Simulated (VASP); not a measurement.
```
Se W
1.0
     3.28200    0.00000    0.00000
    -1.64100    2.84230    0.00000
     0.00000    0.00000   34.31000
Se W
6 3
Direct
  0.66667 0.33333 0.26231
  0.66667 0.33333 0.35995
  0.33333 0.66667 0.45118
  0.33333 0.66667 0.54882
  0.66667 0.33333 0.64005
  0.66667 0.33333 0.73769
  0.33333 0.66667 0.31113
  0.66667 0.33333 0.50000
  0.33333 0.66667 0.68887
```

Not relaxed (largest force component 0.4 eV/Å).

All numbers below come from Kohn-Sham DFT of a periodic cell, PBE, spin-orbit coupling, VASP PAW PBE potentials, recommended in VASP 6.6.1.

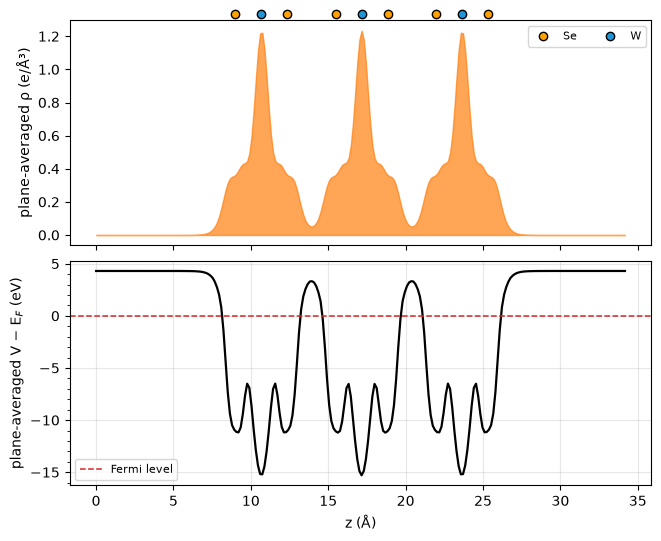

WSe2. Plane average of the electrostatic potential (local pseudopotential plus Hartree) felt by an electron and of the valence charge density (pseudo) across the slab. Circles mark the heights of the atoms.

Core electrons are frozen (PAW), and the valence fields are smoothed inside the atomic spheres.

How far above the Fermi level of the calculation is the vacuum level?

4.3 eV. The slab has a gap, so the Fermi level lies inside it and this isn't a work function in the metallic sense.

How thick is the slab, and how wide the vacuum?

The outermost nuclei are 16.3 Å apart, in 9 atomic planes; the empty part of the cell is 18.0 Å wide.

Timing: the VASP run behind this took 30 min of wall time on one MPI rank of Intel Xeon 6975P-C (Granite Rapids). Command: `mpirun -np 1 vasp_ncl > vasp.out`. The host was shared with other jobs.
